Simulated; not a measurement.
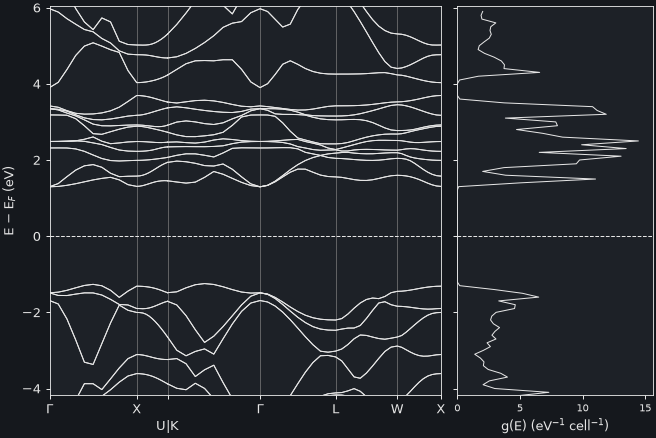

Band structure and density of states. Energies are counted from the Fermi level.

Question: Which of these calculations gave it?
A. ThS$_{2}$, space group Fm-3m (No. 225), 3 atoms in the cell, fluorite type; PBE+SOC
B. RaS, space group Pm-3m, 2 atoms in the cell, CsCl type; PBE
C. PaH$_{3}$, space group Fm-3m, 4 atoms in the cell, BiF3 type; PBE+SOC

Answer: A. The bands leave a gap. The gap along this path is 2.54 eV and indirect, from the valence-band top between K and Γ to the conduction-band bottom at Γ; the smallest direct gap is 2.62 eV, at X. The top valence band spans 1.0 eV and the lowest conduction band 0.5 eV. The direct gaps are 3.05 eV at W, 3.76 eV at L and 2.78 eV at Γ. A face-centred cubic lattice: the path Γ–X–U|K–Γ–L–W–X runs through the special points of its Brillouin zone.

Method: DFT PBE, spin-orbit coupling, plane waves, PAW, 6×6×6 k mesh, 420 eV cutoff, Gaussian smearing of 0.05 eV.

The structure was built from a prototype or by substitution, so it need not be a known phase.

Time and hardware: 3 timed runs behind this (inputs of 2 to 4 atoms) took 11 to 50 s of wall time each, on 2 to 4 threads of Arm Neoverse V1 or Intel Xeon Platinum 8488C (Sapphire Rapids), where recorded. Some hosts were shared, so the times are rough. The program was a development build.
